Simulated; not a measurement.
## GaAs (F-43m) under biaxial strain in the (001) plane

Wanted: the shifts of the zone-centre modes of GaAs (F-43m) with strain.

Calculated with an electronic-structure code; DFT LDA, scalar-relativistic, plane waves, PAW; PAW set soft_1.

## 1. Starting point

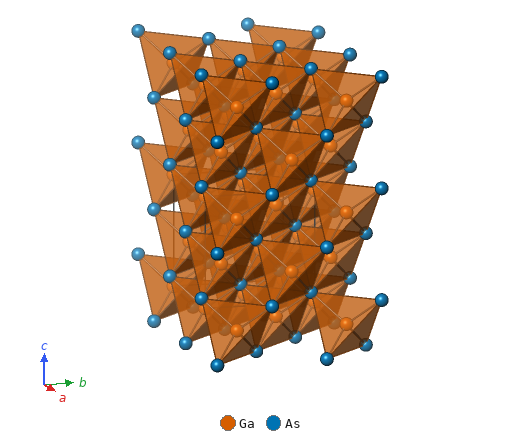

The cell as given, slightly off an axis (gallium orange, arsenic blue). 2×1×2 cells are drawn. This picture shows the conventional cell, with its axes. Some periodic images of atoms are drawn too.

## 2. Bringing the structure to rest

The cell and atoms are relaxed, since residual forces and stress would shift the frequencies.

input.yaml reads:

```yaml
crystal:
  lattice:
    - [0.0, 2.82685, 2.82685]
    - [2.82685, 0.0, 2.82685]
    - [2.82685, 2.82685, 0.0]
  atoms:
    - { symbol: Ga, position: [0.0, 0.0, 0.0] }
    - { symbol: As, position: [0.75, 0.75, 0.75] }
kpoints:
  mp_grid: { grid: [12, 12, 12] }
hamiltonian:
  xc: lda
  pseudopotentials: { kind: paw, paw: { folder: soft_1 }, xc_functional: pbe }
scf:
  occupations: { method: gaussian, width: 0.01 }
output:
  forces: true
  stress: true
  eigenvalues: true
relax:
  adjacent_minimum: "off"
  f_tol: 0.005
  max_steps: 80
  cell: { stress_tol: 0.05 }
```

Started as:

```sh
$ dft run input.yaml --threads 4 --pin off --max-ram 10240MiB --backend cpu --events-out ev --progress --plain --runs-dir out
```

Numbers of over 12 decimals in the logs are rounded to 6 here.

Output:

```text
Engine: dft, aarch64-unknown-linux-gnu
Pseudopotentials: kind: paw
Pseudopotential: Ga, paw, valence charge 13, recommended cutoff 420 eV (normal), soft_1/Ga.paw
Pseudopotential: As, paw, valence charge 15, recommended cutoff 420 eV (normal), soft_1/As.paw
Functional definition: SPW92
  exchange = slater_x
  correlation = pw_c
Crystal: 2 atoms, lattice volume = 45.179 Å³
Basis set: ecut = 420 eV, 893 PW (Γ)
Bands: 18, of which v1, the nominal top of the filled ones, is band 14 counted from 1 (13 counted from 0)
Symmetry: 24 space group operations
Space group: F-43m (ITA 216), of the structure as read, at distance tolerance 3.6e-5 Å
k-points: 72 of 1728 (time reversal used)
Non-local potential: Ga, projectors of the file, l = 0: 2, l = 1: 2, l = 2: 3, l = 3: 1
Non-local potential: As, projectors of the file, l = 0: 2, l = 1: 2, l = 2: 3, l = 3: 1
PAW form: soft (Blöchl's): semilocal exchange-correlation on the pseudo side does not see the compensation charge
PAW frozen core: Ga, regenerated for the run's functional, and the local potential with it (the file was generated under x = pbe(κ = 0.804, μ = 0.219515), c = pbe(β = 0.066725))
PAW frozen core: As, regenerated for the run's functional, and the local potential with it (the file was generated under x = pbe(κ = 0.804, μ = 0.219515), c = pbe(β = 0.066725))
PAW one-centre angular grid: Ga, 590 points (default); XC on 64 Gauss nodes
PAW one-centre angular grid: As, 590 points (default); XC on 64 Gauss nodes
Initial density: superposition of atomic densities (chi_scale 0.1, normalization cell, long waves kept (reshape's long-wave potential 0.00 eV rms))
Initial wavefunctions: pseudopotential atomic-orbital guess
Functional: x = slater, c = lda
SCF iter   1: F=—  HF=-8481.449952 eV  |F-HF|=—  |Δ(HF+E_count)|=         —  Δρ=4.16e-2  dr2=4.85e-1  ethr=3.10e-3  ⟨swp⟩=6.0  Hψ=6237  notcnv=0
preconditioner: auto → none  [insulator: Δε(μ)=0.359 eV  Ē_g=15.753 eV  σ=0.010 eV  W_gap=1.00  n_scr=14 (ndim 8)  ℏωp=23.4 eV  f_vac=0.001  D(μ)=0.00/eV (n_scr^D=0)  ε∞_Penn≈3.2]
SCF iter   2: F=—  HF=-8481.324398 eV  |F-HF|=—  |Δ(HF+E_count)|=   1.26e-1  Δρ=1.71e-2  dr2=7.67e-2  ethr=1.73e-3  ⟨swp⟩=2.0  Hψ=2160  notcnv=0
SCF iter   3: F=—  HF=-8481.305896 eV  |F-HF|=—  |Δ(HF+E_count)|=   1.85e-2  Δρ=5.67e-3  dr2=7.50e-3  ethr=2.74e-4  ⟨swp⟩=2.2  Hψ=2253  notcnv=0
SCF iter   4: F=—  HF=-8481.299854 eV  |F-HF|=—  |Δ(HF+E_count)|=   6.04e-3  Δρ=1.02e-3  dr2=1.69e-4  ethr=2.68e-5  ⟨swp⟩=2.9  Hψ=2371  notcnv=0
SCF iter   5: F=—  HF=-8481.299864 eV  |F-HF|=—  |Δ(HF+E_count)|=   1.07e-5  Δρ=2.03e-4  dr2=1.96e-5  ethr=6.05e-7  ⟨swp⟩=2.0  Hψ=2585  notcnv=0
SCF iter   6: F=—  HF=-8481.299857 eV  |F-HF|=—  |Δ(HF+E_count)|=   7.85e-6  Δρ=6.17e-5  dr2=1.02e-6  ethr=7.01e-8  ⟨swp⟩=2.0  Hψ=2469  notcnv=0
SCF iter   7: F=—  HF=-8481.299856 eV  |F-HF|=—  |Δ(HF+E_count)|=   2.68e-7  Δρ=1.49e-5  dr2=3.93e-8  ethr=3.57e-10  ⟨swp⟩=6.0  Hψ=6716  notcnv=0
SCF iter   8: F=-8481.299856 eV  HF=-8481.299856 eV  |F-HF|=5.37e-9  |Δ(HF+E_count)|=   1.77e-8  Δρ=3.41e-6  dr2=2.38e-9  ethr=1.40e-10  ⟨swp⟩=4.3  Hψ=4780  notcnv=0
SCF 1 converged in 8 iterations: F = -8481.299856 eV  dr2 = 2.38e-9
  greatest PAW one-centre occupation: 0.999 electrons in one spin orbital (limit 2), on the As atom at site 1 (counted from 0), in its partial waves of l = 2
relax step   1: F+E_penalty+E_count = -8481.29985633 eV  Δ(F+E_penalty+E_count) = +0.000e0 eV  max|allowed force component| = 2.566e-18 eV/Å  Δτ_max = 0.0000 Å  P = -1.878 GPa  Ω = 45.179 Å³  (8 SCF iters, dr2 threshold 1.00e-7 eV, accepted)
Crystal: 2 atoms, lattice volume = 44.191 Å³
Basis set: ecut = 420 eV, 869 PW (Γ)
Initial density: handed on by an earlier stage of this run
Initial wavefunctions: those handed on with the density
iter 1 solved again at ethr=1.98e-6 eV; its pass at ethr=3.10e-3 eV (dr2=5.55e-4 eV) is discarded
SCF iter   1: F=—  HF=-8481.307146 eV  |F-HF|=—  |Δ(HF+E_count)|=         —  Δρ=1.03e-3  dr2=5.48e-4  ethr=1.98e-6  ⟨swp⟩=2.1  Hψ=8613  notcnv=0
preconditioner: auto → none  [insulator: Δε(μ)=0.456 eV  Ē_g=15.581 eV  σ=0.010 eV  W_gap=1.00  n_scr=14 (ndim 8)  ℏωp=23.7 eV  f_vac=0.064  D(μ)=0.00/eV (n_scr^D=0)  ε∞_Penn≈3.3]
SCF iter   2: F=—  HF=-8481.307003 eV  |F-HF|=—  |Δ(HF+E_count)|=   1.44e-4  Δρ=4.15e-4  dr2=7.22e-5  ethr=1.96e-6  ⟨swp⟩=2.1  Hψ=1523  notcnv=0
SCF iter   3: F=—  HF=-8481.306990 eV  |F-HF|=—  |Δ(HF+E_count)|=   1.21e-5  Δρ=1.22e-4  dr2=3.44e-6  ethr=2.58e-7  ⟨swp⟩=2.0  Hψ=2240  notcnv=0
SCF iter   4: F=—  HF=-8481.306988 eV  |F-HF|=—  |Δ(HF+E_count)|=   2.21e-6  Δρ=2.97e-5  dr2=2.24e-7  ethr=1.23e-8  ⟨swp⟩=2.0  Hψ=2304  notcnv=0
SCF iter   5: F=-8481.306988 eV  HF=-8481.306988 eV  |F-HF|=5.43e-8  |Δ(HF+E_count)|=   5.02e-8  Δρ=1.10e-5  dr2=4.57e-8  ethr=7.14e-10  ⟨swp⟩=5.0  Hψ=5958  notcnv=0
SCF 2 converged in 5 iterations: F = -8481.306988 eV  dr2 = 4.57e-8
relax step   2: F+E_penalty+E_count = -8481.30698825 eV  Δ(F+E_penalty+E_count) = -7.132e-3 eV  max|allowed force component| = 1.344e-17 eV/Å  Δτ_max = 0.0000 Å  P = -0.351 GPa  Ω = 44.191 Å³  energy of the carried Pulay correction = +1.564e-4 eV  (5 SCF iters, dr2 threshold 2.00e-7 eV, accepted)
Crystal: 2 atoms, lattice volume = 43.970 Å³
iter 1 solved again at ethr=1.04e-7 eV; its pass at ethr=3.10e-3 eV (dr2=2.92e-5 eV) is discarded
SCF iter   1: F=—  HF=-8481.307264 eV  |F-HF|=—  |Δ(HF+E_count)|=         —  Δρ=2.38e-4  dr2=2.89e-5  ethr=1.04e-7  ⟨swp⟩=2.1  Hψ=7558  notcnv=0
preconditioner: auto → none  [insulator: Δε(μ)=0.493 eV  Ē_g=15.597 eV  σ=0.010 eV  W_gap=1.00  n_scr=14 (ndim 8)  ℏωp=23.8 eV  f_vac=0.064  D(μ)=0.00/eV (n_scr^D=0)  ε∞_Penn≈3.3]
SCF iter   2: F=—  HF=-8481.307257 eV  |F-HF|=—  |Δ(HF+E_count)|=   7.19e-6  Δρ=9.64e-5  dr2=3.85e-6  ethr=1.03e-7  ⟨swp⟩=2.5  Hψ=1848  notcnv=0
SCF iter   3: F=—  HF=-8481.307256 eV  |F-HF|=—  |Δ(HF+E_count)|=   5.60e-7  Δρ=3.27e-5  dr2=2.39e-7  ethr=1.38e-8  ⟨swp⟩=3.0  Hψ=2703  notcnv=0
SCF iter   4: F=-8481.307256 eV  HF=-8481.307256 eV  |F-HF|=5.56e-9  |Δ(HF+E_count)|=   1.64e-7  Δρ=7.29e-6  dr2=1.45e-8  ethr=7.14e-10  ⟨swp⟩=5.2  Hψ=6013  notcnv=0
SCF 3 converged in 4 iterations: F = -8481.307256 eV  dr2 = 1.45e-8
relax step   3: F+E_penalty+E_count = -8481.30725582 eV  Δ(F+E_penalty+E_count) = -2.676e-4 eV  max|allowed force component| = 1.344e-17 eV/Å  Δτ_max = 0.0000 Å  P = +0.018 GPa  Ω = 43.970 Å³  energy of the carried Pulay correction = +1.920e-4 eV  (4 SCF iters, dr2 threshold 2.00e-7 eV, accepted)
Initial wavefunctions: pseudopotential atomic-orbital guess (no wavefunctions were taken with the density)
iter 1 solved again at ethr=2.86e-7 eV; its pass at ethr=3.10e-3 eV (dr2=8.00e-5 eV) is discarded
SCF iter   1: F=—  HF=-8481.307065 eV  |F-HF|=—  |Δ(HF+E_count)|=         —  Δρ=2.67e-5  dr2=1.27e-7  ethr=2.86e-7  ⟨swp⟩=3.0  Hψ=9578  notcnv=0
preconditioner: auto → none  [insulator: Δε(μ)=0.492 eV  Ē_g=15.594 eV  σ=0.010 eV  W_gap=1.00  n_scr=14 (ndim 8)  ℏωp=23.8 eV  f_vac=0.067  D(μ)=0.00/eV (n_scr^D=0)  ε∞_Penn≈3.3]
SCF iter   2: F=—  HF=-8481.307065 eV  |F-HF|=—  |Δ(HF+E_count)|=   5.16e-7  Δρ=1.83e-5  dr2=6.26e-8  ethr=4.55e-10  ⟨swp⟩=2.1  Hψ=2159  notcnv=0
SCF iter   3: F=—  HF=-8481.307065 eV  |F-HF|=—  |Δ(HF+E_count)|=  2.96e-10  Δρ=2.28e-6  dr2=1.80e-9  ethr=2.24e-10  ⟨swp⟩=2.1  Hψ=1904  notcnv=0
SCF iter   4: F=—  HF=-8481.307065 eV  |F-HF|=—  |Δ(HF+E_count)|=   5.11e-9  Δρ=1.07e-6  dr2=2.68e-10  ethr=6.42e-12  ⟨swp⟩=2.0  Hψ=2307  notcnv=0
SCF iter   5: F=-8481.307065 eV  HF=-8481.307065 eV  |F-HF|=7.28e-12  |Δ(HF+E_count)|=  1.00e-10  Δρ=2.33e-7  dr2=1.71e-11  ethr=1.00e-12  ⟨swp⟩=4.1  Hψ=6904  notcnv=0
SCF 4 converged in 5 iterations: F = -8481.307065 eV  dr2 = 1.71e-11
relax step   4: F+E_penalty+E_count = -8481.30706505 eV  Δ(F+E_penalty+E_count) = +1.908e-4 eV  max|allowed force component| = 1.279e-17 eV/Å  Δτ_max = 0.0000 Å  P = +0.017 GPa  Ω = 43.970 Å³  stress off target by 1.69e-2 GPa  SCF on the basis re-selected at this cell (its energy is not comparable with the rows above)  (5 SCF iters)
basis re-selected at this cell: Δ(F+E_penalty+E_count) = +1.908e-4 eV, ΔP = -0.001 GPa vs the last step (what re-selecting the basis moved, of the pressure what is left beyond the Pulay correction that the steps carried, after the strain that the cell walked since its last selection, with what the two solves' SCF thresholds leave and, on support functions, any second-order correction that the steps lacked; it is no m [...]
SCF converged after 5 iterations
Free energy (F): -8481.307065 eV
Harris-Foulkes:  -8481.307065 eV  (|F-HF|=7.28e-12)
Internal energy: -8481.307065 eV  (E = F + TS)
E sigma→0 (E₀):  -8481.307065 eV
Fermi energy:    8.222183 eV
--- Per-component energies (eV) ---
  E_band       = -322.453382
  E_kinetic    = 211.345200
  E_local      = -3627.653557  (includes V_loc(G=0)·N_el)
  E_nonlocal   = -481.089220
  E_hartree    = 2116.957866
  E_xc         = -133.899511
  E_vxc        = -131.202580  (∫ρ·V_xc dr)
  E_paw        = -3847.518827  (= ΣΔE_a)
  E_vpaw       = -527.768641  (= ΣTr[D̂ρ^β])
  E_aug_tail   = -0.000221  (compensation charges beyond the density's cutoff)
  E_ewald      = -2723.252505
  E_core_change = 3.803710  (= ΣΔE_core)
  E_smearing   = -0.000000  (= −TS)
  E_closure    = 0.000000  (closes the sum)
  Σ components = -8481.307065   (vs F -8481.307065, Δ=0.00e0)
--- Forces (eV/Å), atoms counted from 1 ---
  atom   1  Ga    -0.00000000    -0.00000000    -0.00000000
  atom   2  As     0.00000000     0.00000000    -0.00000000
  max |Σ_I F_I| component: 2.47e-17 eV/Å
--- Stress (GPa, compression-positive) ---
        0.016942       0.000000       0.000000
        0.000000       0.016942       0.000000
        0.000000       0.000000       0.016942
  P = ⅓ Tr σ = 0.0169 GPa (0.169 kbar)
--- Band table (eV; the first three rows and the last of 72) ---
  k-point 0: bands = [... 10 lower, -5.0030, 7.9759, 7.9759, 7.9759, 8.4682, 11.6729, 11.6729, 11.6729]
  k-point 1: bands = [... 10 lower, -4.9180, 6.7243, 7.8566, 7.8566, 9.3254, 11.8268, 11.8481, 11.8481]
  k-point 2: bands = [... 10 lower, -4.6704, 5.1886, 7.5776, 7.5776, 9.5749, 12.2376, 12.2376, 12.6382]
  k-point 71: bands = [... 10 lower, -2.3288, 1.1766, 4.2924, 4.4830, 12.6303, 12.6404, 13.3673, 13.9476]
--- Relaxed structure (3 steps of the walk, 3 accepted, 1 SCFs on fresh bases) ---
  F+E_penalty+E_count = -8481.30706505 eV   max|allowed force component| = 1.279e-17 eV/Å   (the final SCF, on the basis selected at the relaxed cell)
  cell:  # Å, volume = 43.9695 Å³
    - [0, 2.801392, 2.801392]
    - [2.801392, 0, 2.801392]
    - [2.801392, 2.801392, 0]
  atoms:
    - { symbol: Ga, position: [0, 0, 0] }
    - { symbol: As, position: [0.750000, 0.750000, 0.750000] }
```

The job ended after 5.6 s (4 threads of Arm Neoverse V2, shared host; peak memory 0.4 GiB; 21 s of CPU time).

Relaxation path:

| step | energy less that of the first step (eV) | largest force component (eV/Å) | pressure (GPa) | volume (Å³) |
| --- | --- | --- | --- | --- |
| 1 | 0.0000 | 0.0000 | -1.88 | 45.18 |
| 2 | -0.0071 | 0.0000 | -0.35 | 44.19 |
| 3 | -0.0074 | 0.0000 | 0.02 | 43.97 |
| 4* | -0.0072 | 0.0000 | 0.02 | 43.97 |

Relaxation steps marked * repeat the geometry before them on a plane-wave basis chosen anew for their cell, so energy and pressure can jump there.

The run keeps the 24 symmetry operations that it works with, so distortions that break them were not tested.

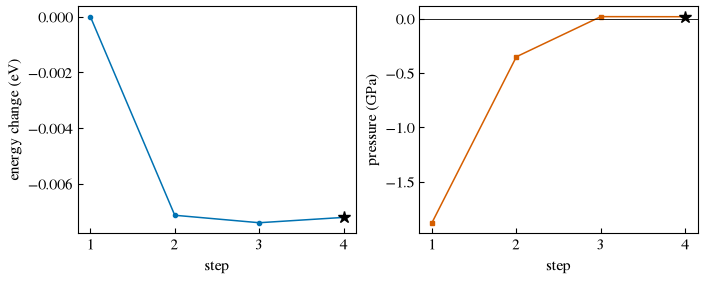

Energy and pressure along the relaxation. Stars mark steps on a basis chosen anew.

| conventional cell, symmetrised | before | after | change |
| --- | --- | --- | --- |
| a (Å) | 5.654 | 5.603 | -0.9 % |
| b (Å) | 5.654 | 5.603 | -0.9 % |
| c (Å) | 5.654 | 5.603 | -0.9 % |
| volume (Å³/atom) | 22.59 | 21.98 | -2.7 % |

The relaxed structure:

```cif
data_structure
_symmetry_space_group_name_H-M 'P 1'
_symmetry_Int_Tables_number 1
_cell_length_a 3.9618
_cell_length_b 3.9618
_cell_length_c 3.9618
_cell_angle_alpha 60.000
_cell_angle_beta 60.000
_cell_angle_gamma 60.000
_cell_volume 43.97
loop_
_atom_site_label
_atom_site_type_symbol
_atom_site_fract_x
_atom_site_fract_y
_atom_site_fract_z
_atom_site_occupancy
Ga1 Ga 0.00000 0.00000 0.00000 1
As2 As 0.75000 0.75000 0.75000 1
```

This step gave:

```
pressure          : 0.01694 GPa
gap on the k-mesh : 0.4923 eV
volume per atom   : 21.98 Å³
```

In this step the volume went from 22.59 to 21.98 Å³/atom.

## 3. Tight relaxation

A first tight relaxation and response on 12×12×12 k points, not shown, drew a warning on the mesh, so the tight relaxation is repeated on 20×20×20 points.

input.yaml, the sections that differ from step 2:

```yaml
crystal:
  lattice:
    - [0.0, 2.8015629858, 2.8015629858]
    - [2.8015629858, 0.0, 2.8015629858]
    - [2.8015629858, 2.8015629858, 0.0]
  atoms:
    - { symbol: Ga, position: [0.0, 0.0, 0.0] }
    - { symbol: As, position: [0.75, 0.75, 0.75] }
kpoints:
  mp_grid: { grid: [20, 20, 20] }
scf:
  occupations: { method: fixed }
relax:
  adjacent_minimum: "off"
  f_tol: 0.001
  max_steps: 60
  cell: { stress_tol: 0.01 }
# hamiltonian, output: as in step 2
```

Output:

```text
[...]
Crystal: 2 atoms, lattice volume = 43.978 Å³
Basis set: ecut = 420 eV, 869 PW (Γ)
Bands: 18, of which v1, the nominal top of the filled ones, is band 14 counted from 1 (13 counted from 0)
Symmetry: 24 space group operations
[...]
k-points: 256 of 8000 (time reversal used)
[...]
k-point 255: bands = [... 10 lower, -2.3326, 1.1737, 4.2895, 4.4801, 12.6257, 12.6345, 13.3620, 13.9431]
--- Relaxed structure (2 steps of the walk, 2 accepted, 1 SCFs on fresh bases) ---
[...]
cell:  # Å, volume = 43.9834 Å³
    - [0, 2.801686, 2.801686]
    - [2.801686, 0, 2.801686]
    - [2.801686, 2.801686, 0]
  atoms:
    - { symbol: Ga, position: [0, 0, 0] }
    - { symbol: As, position: [0.750000, 0.750000, 0.750000] }
[key lines of the parts left out:]
SCF converged after 7 iterations
Free energy (F): -8481.307512 eV
Fermi energy:    7.971347 eV
P = ⅓ Tr σ = 0.0024 GPa (0.024 kbar)
```

Run time: 15 s. Hardware: 4 threads; peak memory 0.53 GiB.

Little changed from the start: no atom moved by 0.005 Å and no cell edge by 0.1 %.

This step gave:

* pressure: 0.002421 GPa
* gap on the k-mesh: 0.4901 eV
* volume per atom: 21.99 Å³

The forces vanish by symmetry and the pressure is 0.002 GPa, within the tolerances set. The cell now holds 21.99 Å³/atom.

(Continued in part 2 of 3.)

[Logs are printed without paths, hosts, clocks, repeated set-up lines and the standing remarks that a program may print on its own settings, such as how far it seeks lower states.]

[Hosts, paths, dates, database ids (printed as entryN), source tags and the programs' standing remarks are cut or masked in the printed files.]
